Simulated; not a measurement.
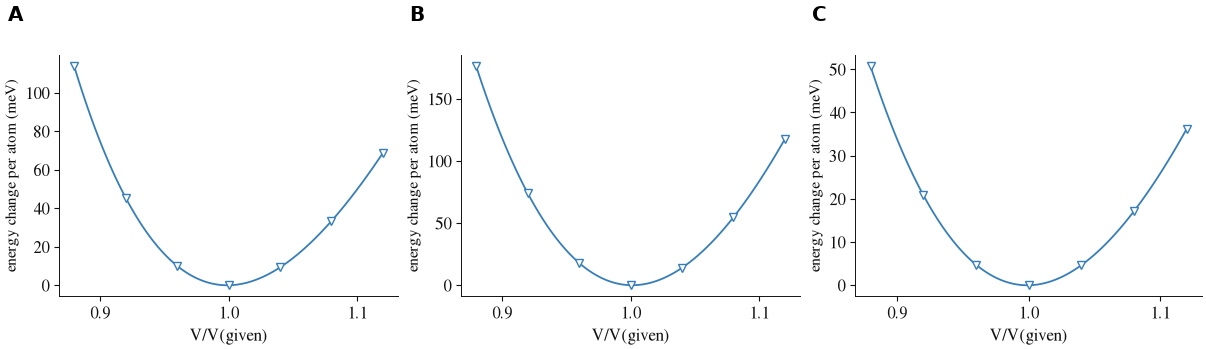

Each panel shows the energy change per atom against V/V(given) for one of these solids: Ag, Im-3m (No. 229), 16.8 Å³/atom; Be, Fm-3m (No. 225), 7.8 Å³/atom; Nb, Im-3m (No. 229), 17.5 Å³/atom.

Calculation: plane-wave DFT, scalar-relativistic PAW made under PBE with cores redone for the functional, no dispersion; the given relaxed cell is scaled uniformly, energy at zero smearing counts from the unscaled cell, pressure at the given Fermi-Dirac smearing is positive in compression. Level: PBEsol, no spin polarisation.

Match the panels to the solids.

Answer. A is Ag (energy change per atom from 0 meV to 114 meV, V0 16.77 Å³/atom, B0 116 GPa); B is Nb (energy change per atom from 0 meV to 176 meV, V0 17.52 Å³/atom, B0 181 GPa); C is Be (energy change per atom from 0.00 meV to 50.73 meV, V0 7.793 Å³/atom, B0 121 GPa).

Timing: 21 timed runs behind this (PBEsol equation of state) took 0.75 to 2.4 s of wall time each (median 1.1 s), on 2 to 4 threads (processor not recorded). The program was a development build.
